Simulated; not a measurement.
# Calculations on TiSi$_{2}$

**1. Relaxation**

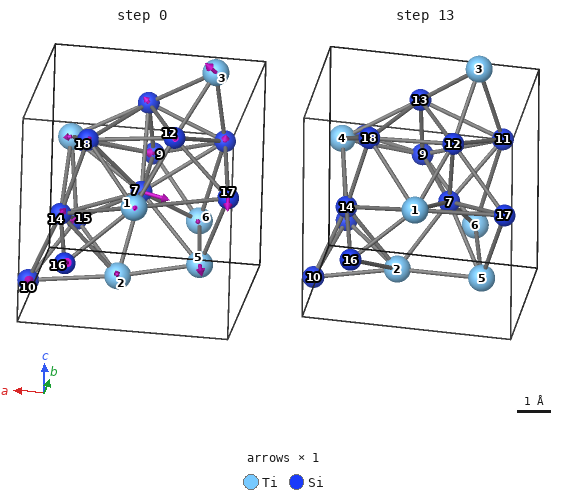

The structure of an amorphous cell of composition TiSi₂ (coarse preliminary run) before (left) and after (right) a relaxation, at one scale. The purple arrows give the displacements (the part carried along by the change of the cell is left out), at their true length.

Style: ball-and-stick. Shown: the cell of the calculation (origin shifted), from a free direction.

Case: the last frame of the dynamics.

Method: DFT PBE, scalar-relativistic, plane waves, PAW.

Input file:
```yaml
crystal:
  lattice:
    - [6.663251, 0.246085, -0.094535]
    - [0.246085, 6.448499, -0.008168]
    - [-0.094535, -0.008168, 6.743254]
  atoms:
    - { symbol: Ti, position: [0.511116332, 0.3116427965, 0.8761892166] }
    - { symbol: Ti, position: [0.5038078873, 0.7838654355, 0.7338586757] }
    - { symbol: Ti, position: [0.1584484158, 0.4264694069, 0.5281478849] }
    - { symbol: Ti, position: [0.7511681781, 0.8500736559, 0.3728903492] }
    - { symbol: Ti, position: [0.1493457935, 0.0088079232, 0.7381055487] }
    - { symbol: Ti, position: [0.1135695052, 0.7042595757, 0.0674622918] }
    - { symbol: Si, position: [0.4290452306, 0.9664556949, 0.0869786059] }
    - { symbol: Si, position: [0.6376646211, 0.4761615869, 0.4991182618] }
    - { symbol: Si, position: [0.3424287962, 0.730336162, 0.3695957235] }
    - { symbol: Si, position: [0.9010457392, 0.5977801606, 0.7468769218] }
    - { symbol: Si, position: [0.0589145113, 0.0950634282, 0.3203274739] }
    - { symbol: Si, position: [0.3384012905, 0.3757835052, 0.2096893884] }
    - { symbol: Si, position: [0.423206994, 0.0830088172, 0.4821778864] }
    - { symbol: Si, position: [0.8067061206, 0.9482677351, 0.9522345817] }
    - { symbol: Si, position: [0.6849674221, 0.6293024975, 0.0543603589] }
    - { symbol: Si, position: [0.8132382881, 0.1753073018, 0.6251102342] }
    - { symbol: Si, position: [0.0685563748, 0.3250708292, 0.9551134892] }
    - { symbol: Si, position: [0.7257651028, 0.2245351141, 0.2224544804] }
  symmetry: { detect: false }
basis:
  ecutwfc: 420
kpoints:
  mp_grid: { grid: [2, 2, 2], shift: [0.5, 0.5, 0.5] }
hamiltonian:
  xc: pbe
scf:
  occupations: { method: gaussian, width: 0.1 }
  lower_state_search: "off"
output:
  forces: true
  stress: true
  eigenvalues: true
relax:
  adjacent_minimum: "off"
  f_tol: 0.04
  max_steps: 70
  cell: { stress_tol: 0.3 }
```

Launched with:
```bash
dft run input.yaml --threads 2 --pin off --max-ram 5120MiB --backend cpu --events-out ev --progress --plain --runs-dir out
```

> Describe what moved and what it gained.

The atom that moves furthest relative to the cell is Si7 (0.94 Å along [−3 1 −1]). Largest moves by element: Si 0.94 Å, Ti 0.54 Å. Cell: a 6.668 → 6.642 Å (−0.4 %), b 6.453 → 6.365 Å (−1.4 %), c 6.744 → 6.616 Å (−1.9 %), α 90.2° → 91.6°, β 91.6° → 89.7°, γ 85.7° → 82.9°. Volume −4.1 %. Among the contacts that change: Ti4–Si7 2.903 → 4.007 Å, Si7–Si15 2.675 → 3.778 Å, Ti3–Si16 3.001 → 3.972 Å, Si10–Si16 3.817 → 2.909 Å. Bond angles that change, for instance: Ti1–Si7–Si9 161.9° → 130.7°, Ti1–Si7–Ti6 133.1° → 156.8°, Ti3–Si12–Si17 104.9° → 125.7°. After 10 accepted moves (13 points after the start) the energy has fallen by 134 meV per atom. The largest force component left free by the constraints goes from 1.8 to 0.04 eV/Å. Pressure: −4.64 GPa at the start and 0.01 GPa at the end. The line search rejected the trial steps at points 9, 11 of the run, counted from 0. At 1 point the geometry stayed and the basis and grid were re-selected for the new cell (energy shift of 0.1 meV per atom at most each time). The run took 3.8 min on 2 threads of AMD EPYC (Zen 3), on a shared host, peak memory 0.6 GiB.

Limits of the set-up: the k-point mesh may be coarse for a cell with partly filled bands; the periodic images lie only 6.5 Å apart, so the values are limited by the cell's size.

**2. Relaxation**

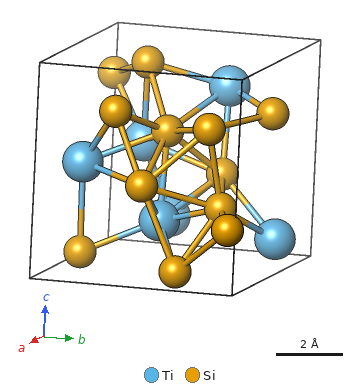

An amorphous cell of composition TiSi2 (coarse preliminary run), before the relaxation. A ball-and-stick model of the cell of the calculation, reduced to other axes, seen slightly off an axis. Lengths and directions refer to the drawn axes.

Case: the last frame of the dynamics, relaxed further on a centred mesh.

All numbers below come from DFT PBE, scalar-relativistic, plane waves, PAW.

Input file:
```yaml
crystal:
  lattice:
    - [6.6297650436, 0.4052077773, 0.0159458061]
    - [0.4011690056, 6.3513932328, -0.0874284707]
    - [0.0190457559, -0.0976982196, 6.615460311]
  atoms:
    - { symbol: Ti, position: [0.4963292767, 0.2950288845, 0.8754420411] }
    - { symbol: Ti, position: [0.51392313, 0.7773448764, 0.7626237776] }
    - { symbol: Ti, position: [0.2169057286, 0.4724479525, 0.5528172113] }
    - { symbol: Ti, position: [0.7893017205, 0.8254898421, 0.3712300835] }
    - { symbol: Ti, position: [0.1338399603, 0.9729826045, 0.6907631724] }
    - { symbol: Ti, position: [0.1308088412, 0.6862451495, 0.0607061538] }
    - { symbol: Si, position: [0.297751296, 0.0131838464, 0.042635389] }
    - { symbol: Si, position: [0.634524184, 0.4689957125, 0.5314364836] }
    - { symbol: Si, position: [0.3952624948, 0.7575144472, 0.3607064509] }
    - { symbol: Si, position: [0.9013703264, 0.6660094334, 0.7181316768] }
    - { symbol: Si, position: [0.0585877277, 0.1382744362, 0.3379265221] }
    - { symbol: Si, position: [0.3225697708, 0.3500811746, 0.208464182] }
    - { symbol: Si, position: [0.4501779202, 0.0971213561, 0.506270321] }
    - { symbol: Si, position: [0.7805730403, 0.9422812491, 0.9864093667] }
    - { symbol: Si, position: [0.7333716204, 0.5720865986, 0.0570353685] }
    - { symbol: Si, position: [0.7804680527, 0.114752375, 0.6577135362] }
    - { symbol: Si, position: [0.07197666, 0.3329815095, 0.8836010956] }
    - { symbol: Si, position: [0.7096548526, 0.2293701782, 0.2367785408] }
  symmetry: { detect: false }
basis:
  ecutwfc: 420
kpoints:
  mp_grid: { grid: [3, 3, 3] }
hamiltonian:
  xc: pbe
scf:
  occupations: { method: gaussian, width: 0.1 }
  lower_state_search: "off"
output:
  forces: true
  stress: true
  eigenvalues: true
relax:
  adjacent_minimum: "off"
  f_tol: 0.04
  max_steps: 25
  cell: { stress_tol: 0.3 }
```

Command:
```bash
dft run input.yaml --threads 2 --pin off --max-ram 5120MiB --backend cpu --events-out ev --progress --plain --runs-dir out
```

Question: Where does the relaxation end?

Answer: The largest move relative to the cell is that of Ti5, 0.36 Å along +b. Largest moves by element: Ti 0.36 Å, Si 0.33 Å. Cell: a 6.365 → 6.346 Å (−0.3 %), b 6.616 → 6.701 Å (+1.3 %), c 6.642 → 6.750 Å (+1.6 %), α 90.3° → 84.9°, β 97.1° → 98.2°, γ 91.6° → 96.5°. Volume +1.5 %. Among the contacts that change: Ti5–Si14 3.077 → 3.658 Å, Si11–Si16 2.822 → 3.398 Å, Si7–Si9 2.728 → 3.225 Å, Ti6–Si11 3.350 → 2.855 Å. Bond angles that change, for instance: Si7–Si12–Si18 87.0° → 93.9°, Ti1–Si12–Ti3 164.6° → 169.9°, Si7–Si12–Si11 62.8° → 58.0°. The energy falls by 0.233 eV per cell of the calculation in 8 accepted moves (9 points after the start). Largest force component left free by the constraints: 0.21 eV/Å at the start, 0.029 eV/Å at the end. Pressure: 0.06 GPa at the start and 0.08 GPa at the end. At 1 point the geometry stayed and the basis and grid were re-selected for the new cell (energy shift of 4.3 meV per cell of the calculation at most each time).

History of the run:

```json
{"step": "0", "E − E(0), meV/atom": "0.00", "largest force component, eV/Å": "0.2130", "pressure, GPa": "0.06", "volume, Å³/atom": "15.413", "note": ""}
{"step": "1", "E − E(0), meV/atom": "-2.06", "largest force component, eV/Å": "0.1590", "pressure, GPa": "0.06", "volume, Å³/atom": "15.440", "note": ""}
{"step": "2", "E − E(0), meV/atom": "-3.32", "largest force component, eV/Å": "0.0630", "pressure, GPa": "0.07", "volume, Å³/atom": "15.470", "note": ""}
{"step": "3", "E − E(0), meV/atom": "-3.75", "largest force component, eV/Å": "0.2752", "pressure, GPa": "-0.59", "volume, Å³/atom": "15.701", "note": ""}
{"step": "4", "E − E(0), meV/atom": "-7.33", "largest force component, eV/Å": "0.1707", "pressure, GPa": "-0.17", "volume, Å³/atom": "15.647", "note": ""}
{"step": "5", "E − E(0), meV/atom": "-7.42", "largest force component, eV/Å": "0.4128", "pressure, GPa": "0.43", "volume, Å³/atom": "15.633", "note": ""}
{"step": "6", "E − E(0), meV/atom": "-10.53", "largest force component, eV/Å": "0.2386", "pressure, GPa": "-0.20", "volume, Å³/atom": "15.652", "note": ""}
{"step": "7", "E − E(0), meV/atom": "-12.38", "largest force component, eV/Å": "0.0916", "pressure, GPa": "-0.05", "volume, Å³/atom": "15.659", "note": ""}
{"step": "8", "E − E(0), meV/atom": "-12.73", "largest force component, eV/Å": "0.0294", "pressure, GPa": "0.05", "volume, Å³/atom": "15.640", "note": ""}
{"step": "9", "E − E(0), meV/atom": "-12.96", "largest force component, eV/Å": "0.0292", "pressure, GPa": "0.08", "volume, Å³/atom": "15.640", "note": "same geometry, new basis"}
```

Final geometry:

```
Ti Si
1.0
     6.72764    0.45471   -0.29682
     0.46127    6.31912   -0.36180
    -0.27744   -0.36310    6.68584
Ti Si
6 12
Direct
  0.49030 0.28930 0.88309
  0.50707 0.76863 0.78906
  0.21290 0.46749 0.55597
  0.76912 0.84268 0.36077
  0.13889 0.97097 0.63732
  0.13652 0.70226 0.07678
  0.27609 0.02692 0.01008
  0.62054 0.45589 0.55581
  0.39926 0.74327 0.38273
  0.89797 0.69338 0.71061
  0.06652 0.11388 0.29875
  0.32730 0.35819 0.21151
  0.45436 0.09234 0.51549
  0.77784 0.94065 0.00570
  0.77480 0.53948 0.04640
  0.78362 0.10785 0.69240
  0.07204 0.33817 0.85642
  0.71226 0.26085 0.25182
```

After the run, drawn alike:

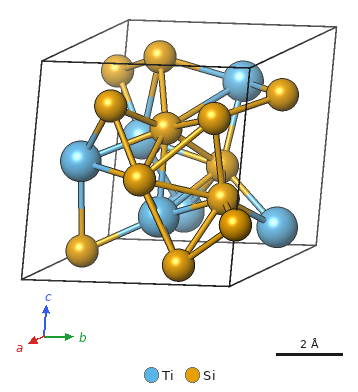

Limits of the set-up: the periodic images lie only 6.4 Å apart, so the values are limited by the cell's size.

**3. Dynamics**

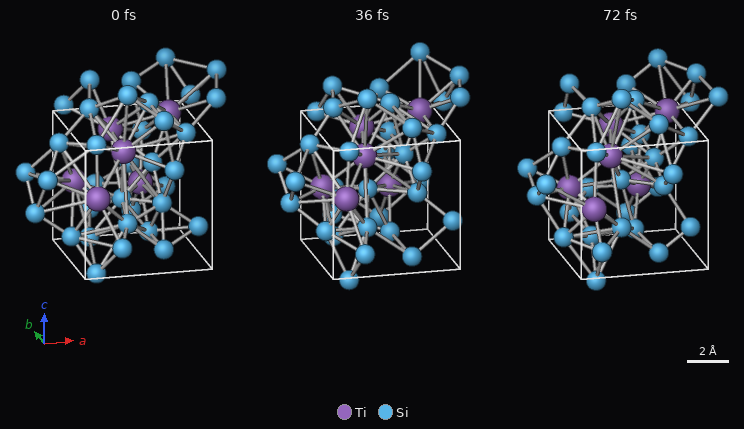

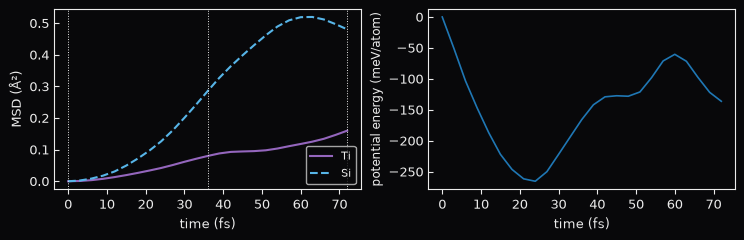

First-principles dynamics of an amorphous cell of composition TiSi2 (18 atoms in the cell), 72 fs long. Frames and the history of the run. A ball-and-stick model of the simulation cell, seen from a free direction. Bonds to atoms that aren't drawn are left out.

Theory: DFT PBE, scalar-relativistic, plane waves, PAW. Settings: plane-wave cutoff 320 eV; k-point mesh 1 × 1 × 1; Fermi-Dirac smearing 0.234 eV; volume 1.12 times that of the reference cell; set temperature 2720 K; time step 3 fs.

The input:
```yaml
crystal:
  lattice:
    - [6.663251, 0.246085, -0.094535]
    - [0.246085, 6.448499, -0.008168]
    - [-0.094535, -0.008168, 6.743254]
  atoms:
    - { symbol: Ti, position: [0.3820024143, 0.3208975191, 0.8663330767] }
    - { symbol: Ti, position: [0.3995438315, 0.7956348304, 0.8917458616] }
    - { symbol: Ti, position: [0.0525469889, 0.5610384458, 0.5894954835] }
    - { symbol: Ti, position: [0.6543893167, 0.8597829812, 0.436680962] }
    - { symbol: Ti, position: [0.1101902838, 0.0468049476, 0.60308421] }
    - { symbol: Ti, position: [0.8537578814, 0.7688706277, 0.9932423331] }
    - { symbol: Si, position: [0.6540120464, 0.1396334108, 0.1367842114] }
    - { symbol: Si, position: [0.423187216, 0.5311046812, 0.4323798859] }
    - { symbol: Si, position: [0.2592114948, 0.8740392852, 0.2597620565] }
    - { symbol: Si, position: [0.6657956772, 0.53294163, 0.6929704898] }
    - { symbol: Si, position: [0.1071071591, 0.0780014839, 0.0133357921] }
    - { symbol: Si, position: [0.1581004537, 0.4961849976, 0.1631968892] }
    - { symbol: Si, position: [0.3809484109, 0.1892629588, 0.3439320398] }
    - { symbol: Si, position: [0.738994028, 0.1419911385, 0.7465234259] }
    - { symbol: Si, position: [0.6228139332, 0.4850753578, 0.1755381491] }
    - { symbol: Si, position: [0.6789611108, 0.2904316061, 0.4504793518] }
    - { symbol: Si, position: [0.8824111589, 0.3489279618, 0.9628917442] }
    - { symbol: Si, position: [0.9482912417, 0.2276788316, 0.2673446838] }
  symmetry: { detect: false }
basis:
  ecutwfc: 320
  xc_grid: 1
kpoints:
  mp_grid: { grid: [1, 1, 1], shift: [0.25, 0.25, 0.25] }
hamiltonian:
  xc: pbe
scf:
  occupations: { method: fermi_dirac, width: 0.2344 }
  lower_state_search: "off"
  convergence: { dr2_threshold: 1.0e-05 }
output:
  forces: true
  stress: true
md:
  timestep: 3.0
  n_steps: 24
  ensemble: nvt_langevin
  friction: 0.03
  temperature: 2720.0
  initial_velocities: maxwell_boltzmann
  seed: 51414
```

Command:
```bash
dft run input.yaml --threads 2 --pin off --max-ram 5120MiB --backend cpu --events-out ev --progress --plain --runs-dir out
```

> What happens in this trajectory?

Over the second half the temperature averages 3207 K (spread ±336 K). The potential energy still changes at the end, so equilibrium isn't shown. The potential energy in the second half lies on average 113 meV per atom below the first frame. The mean pressure there is 10.4 GPa. In the second half of the run the atoms are, in the root-mean-square, this far from where they began (common drift taken out): Si 0.67 Å, Ti 0.33 Å. The run lasts only 72 fs, too short to tell vibration from diffusion. Bond changes: 6 Si–Si bonds break between 30 fs and 57 fs; 2 Si–Si bonds form between 45 fs and 72 fs.

Limits of the set-up: the cutoff lies below the recommended one; the periodic images lie only 6.5 Å apart, so the values are limited by the cell's size.

Cost: 75 s on 2 threads of AMD EPYC (Zen 3), with other jobs on the host, peak memory 0.41 GiB.

**4. Dynamics**

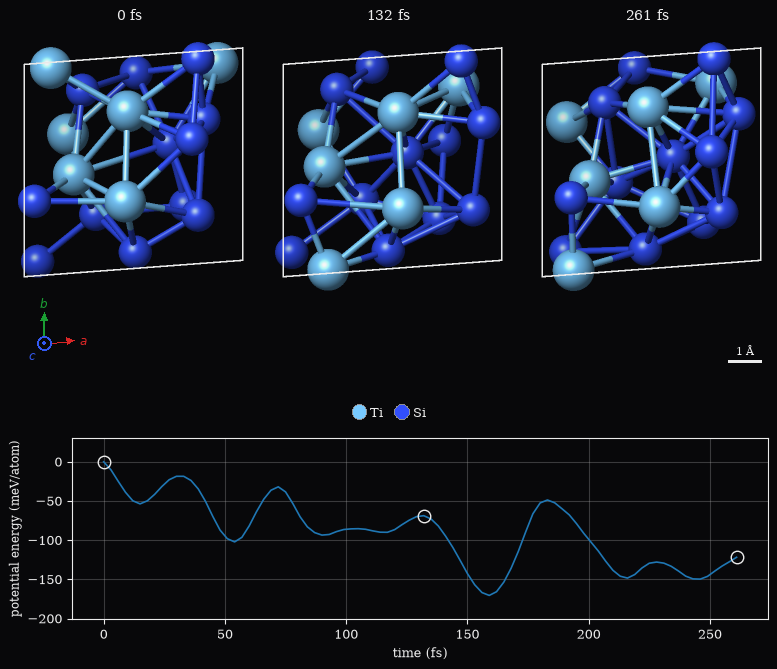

First-principles dynamics of an amorphous cell of composition TiSi$_{2}$ (18 atoms in the cell), 261 fs long. It starts from the last geometry of an earlier run, with fresh velocities. Frames and the history of the run. The picture is a ball-and-stick view of the simulation cell, seen along the c axis. Atoms that leave the cell re-enter on the other side. Bonds to atoms that aren't drawn are left out.

All numbers below come from an electronic-structure code, DFT PBE, scalar-relativistic, plane waves, PAW. Set-up: plane-wave cutoff 420 eV; k-point mesh 1 × 1 × 1; Fermi-Dirac smearing 0.0939 eV; volume 1.12 times that of the reference cell; set temperature 1090 K; time step 3 fs.

Q: What do the frames and curves show?

A: In the second half of the run the atoms are, in the root-mean-square, this far from where they began (common drift taken out): Si 0.63 Å, Ti 0.61 Å. Against the typical shortest distance between atoms in the first frame, about 2.4 Å these are large excursions, but over 261 fs one can't yet tell strong vibration from the start of diffusion. Bond changes: 6 Si–Si bonds break between 102 fs and 180 fs; 6 Si–Si bonds form between 105 fs and 231 fs. Over the second half the temperature averages 1408 K (spread ±223 K). The potential energy in the second half lies on average 118 meV per atom below the first frame. The mean pressure there is 0.8 GPa.

Limits of the set-up: the periodic images lie only 6.5 Å apart, so the values are limited by the cell's size.
